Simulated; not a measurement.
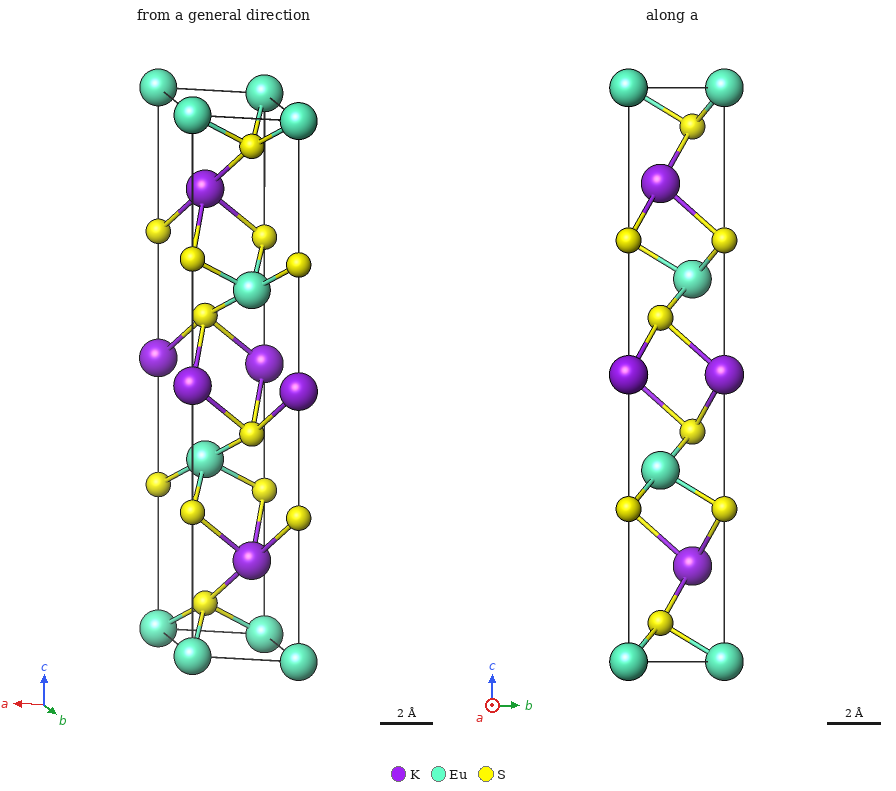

An orthographic ball-and-stick view of the structure, from a general direction and along the a axis. The outline marks the conventional unit cell.

Lattice parameters: a = 4.202 Å, b = 4.202 Å, c = 21.790 Å, α = 90.00°, β = 90.00°, γ = 120.00°.

Contacts drawn as bonds: Eu–S up to 3.57 Å, K–S up to 4.00 Å (cut-off distances).

Question: What is the chemical formula?

Answer: KEuS2. The cell holds 3 K, 3 Eu, 6 S, counting shared atoms by their share.

Question: Identify the Bravais lattice.

Answer: Rhombohedral (trigonal R) lattice; the crystal system is trigonal.

Question: State the space group and its number.

Answer: R-3m (No. 166), with K on 3b, Eu on 3a and S on 6c.

Question: Name the structure type.

Answer: Α-NaFeO₂ type.

It goes back to a structure type known for this compound. Earlier steps of the study, as a rule a relaxation of our own, may have changed the cell and positions, so they can lie some per cent off the listed ones. A calculation with the program used it as input.

The PBE+U single point behind this (4 atoms in its input) needed 42 s of wall time on 2 threads of Intel Xeon 6975P-C (Granite Rapids), with a peak memory of 0.58 GiB. The host was shared, and the program was a development build.
